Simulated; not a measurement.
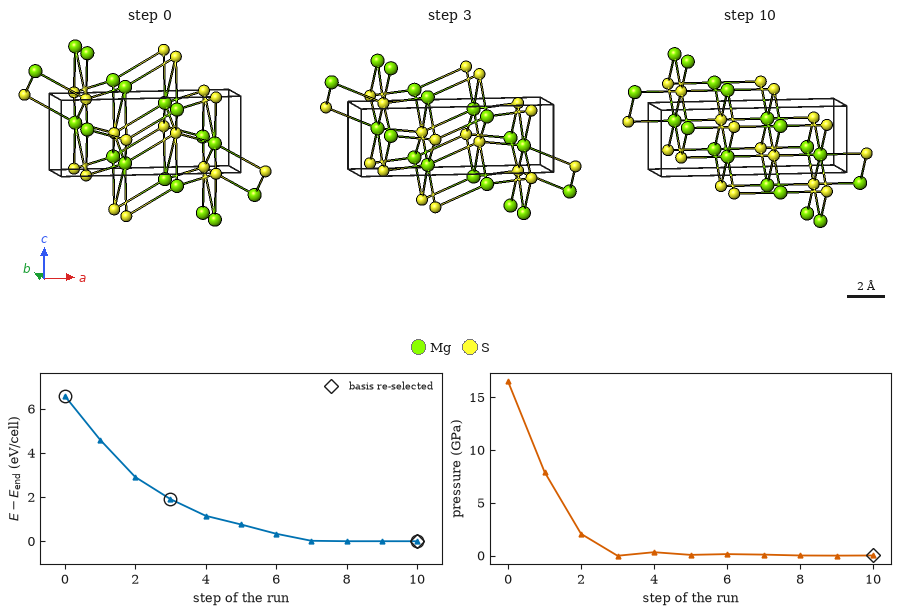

Frames of a relaxation of solid MgS (built on the GeS-62 type type), marked on the history of the run. A ball-and-stick model of the cell of the calculation, seen slightly off an axis.

The calculation used an electronic-structure code, DFT, PBEsol, plane waves, PAW. Set-up: plane-wave cutoff 420 eV; k-point mesh 2 × 6 × 6; occupations fermi dirac; smearing width 0.03 eV; no spin polarisation; cell and atoms relaxed; force threshold 0.01 eV/Å; at most 120 steps.

What happens along the run?

Answer. After 9 accepted moves (10 points after the start) the energy has fallen by 6.580 eV per cell of the calculation. Largest force component: 2 eV/Å at the start, 0.0015 eV/Å at the end. The pressure goes from 16.50 to 0.01 GPa. The SCF was repeated once at an unchanged geometry on a basis and grid sized afresh for the cell, which shifted the energy by 0.8 meV per cell of the calculation at most. The largest moves relative to the cell, 1.02 Å, are those of S atoms. By element the largest moves are S 1.02 Å, Mg 0.43 Å. The volume changes by −1.5 %, with a 10.026 → 10.362 Å (+3.3 %), b 3.351 → 3.664 Å (+9.3 %), c 4.206 → 3.665 Å (−12.9 %). Among the contacts that change: Mg–S 3.256 → 2.590 Å, Mg–S 3.211 → 2.591 Å, Mg–S 2.253 → 2.591 Å. Bond angles that change, for instance: Mg–S–Mg 107.2° → 90.0°, S–Mg–S 96.1° → 90.0°, Mg–S–Mg 96.1° → 90.0°. The space group (tolerance 0.01 Å) goes from Pnma (No. 62) to Fm-3m (No. 225). Cost: 40 s on 2 threads of AMD EPYC 7R13 Processor (Zen 3) (shared host), peak memory 0.49 GiB. Energy changes below include the shifts from bases selected anew. From step 0 to 3: S atoms move most (0.35 Å), volume +4.8 %, energy −4.673 eV per cell of the calculation. From step 3 to 10: S atoms move most (0.73 Å), volume −6.1 %, energy −1.907 eV per cell of the calculation.

| step | E − E(0), meV/atom | largest force component, eV/Å | pressure, GPa | volume, Å³/atom | note |
| --- | --- | --- | --- | --- | --- |
| 0 | 0.00 | 2.0271 | 16.50 | 17.665 |  |
| 1 | -247.40 | 1.2221 | 7.93 | 18.550 |  |
| 2 | -458.90 | 1.0312 | 2.06 | 18.834 |  |
| 3 | -584.08 | 1.0100 | -0.01 | 18.518 |  |
| 4 | -678.48 | 0.7282 | 0.32 | 17.856 |  |
| 5 | -727.41 | 0.5963 | 0.07 | 17.820 |  |
| 6 | -780.04 | 0.4426 | 0.14 | 17.546 |  |
| 7 | -819.99 | 0.1114 | 0.10 | 17.380 |  |
| 8 | -822.38 | 0.0076 | 0.01 | 17.390 |  |
| 9 | -822.41 | 0.0015 | 0.00 | 17.393 |  |
| 10 | -822.52 | 0.0015 | 0.01 | 17.393 | same geometry, new basis |
